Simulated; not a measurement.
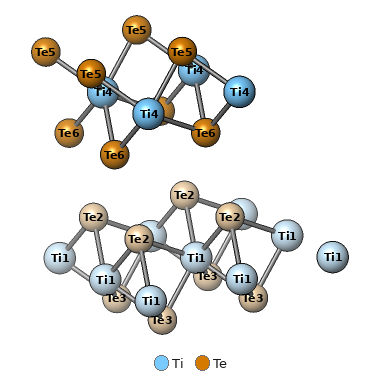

The system is a bilayer of two TiTe₂ sheets of the 1H type, the upper one turned by 180 degrees about the normal (6 atoms in the cell); the picture shows the structure at the first grid point; the lower layer is drawn fainter. 
- The upper layer of a bilayer is slid over the lower one; relaxed at each slide: nothing; the origin of the map has Te6 above Te2; the distance between the facing planes is held at 3.73 Å.
- Places are given modulo a cell vector. The map is drawn in real space over the plane of the slide.
- Grid: 6 × 6 points; 10 points were computed and 26 follow by symmetry.
- Energies are in mJ/m², from the lowest grid point.
- At a held distance the lowest stacking need not be the one that binds best once the distance relaxes.
- All numbers below come from DFT PBE+D3(BJ), scalar-relativistic, plane waves, PAW. Settings: cutoff 420 eV, k-mesh 9×9×1, gaussian smearing 0.05 eV, no spin polarisation.

Its coordinates:

```xyz
6
Lattice="3.6871 0.0000 0.0000 -1.8435 3.1931 0.0000 0.0000 0.0000 24.6676" Properties=species:S:1:pos:R:3 pbc="T T T"
Ti    0.0000    0.0000    6.2919
Te    0.0000    2.1287    8.0838
Te    0.0000    2.1287    4.5000
Ti    0.0000    4.2575   13.6057
Te    0.0000    2.1287   15.3976
Te    0.0000    2.1287   11.8138
```

Range: slide of the upper layer along the first cell vector from 0.000 to 0.833; slide of the upper layer along the second cell vector from 0.000 to 0.833.

Question: Predict the map.

Answer: The lowest grid point is at (2/6, 4/6) of the cell vectors. A higher local minimum lies near (4/6, 2/6) of the cell vectors (9 mJ/m² above the lowest at that grid point). The highest grid point, (0/6, 0/6) of the cell vectors, lies 104 mJ/m² above the lowest. On the interpolated surface the easiest way out of the lowest well to the well at (4/6, 2/6) of the cell vectors passes a barrier of about 15 mJ/m². Facing atoms of the upper layer at the lowest point: Te above a hollow, the Ti behind them above Ti; at the highest: Te above Te.

```csv
"second ↓, first →",0/6,1/6,2/6,3/6,4/6,5/6
5/6,81,45,11,11,45,81
4/6,36,11,0,11,36,49
3/6,14,11,11,14,18,18
2/6,36,45,36,18,9,18
1/6,81,81,49,18,18,49
0/6,104,81,36,14,36,81
```

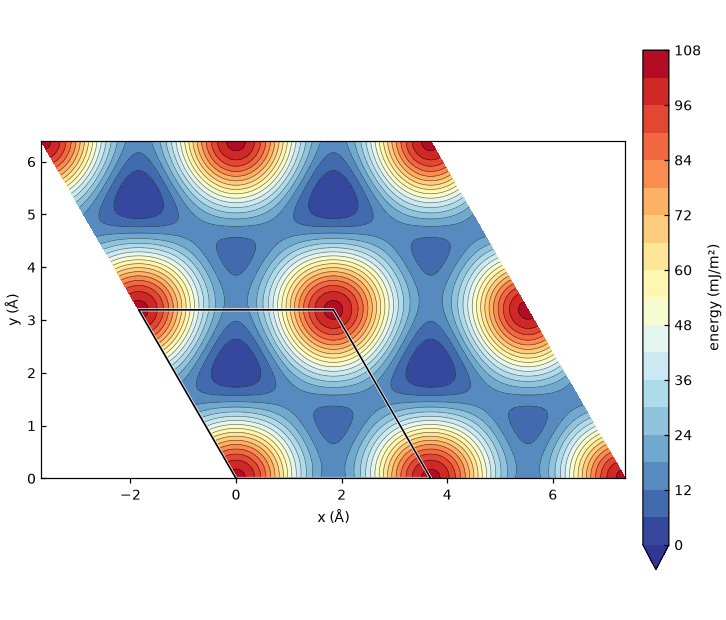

The picture shows filled contours, the outline of one cell of the 2 × 2 shown. Between grid points the surface is interpolated.

Each point was launched as `dft run input.yaml --threads 1 --pin off --max-ram 3072MiB --backend cpu --events-out ev --progress --plain --runs-dir out`. Time for the 10 points that were run: 5.2 min on 1 thread of Intel(R) Xeon(R) 6975P-C (Granite Rapids), with other jobs on the host.
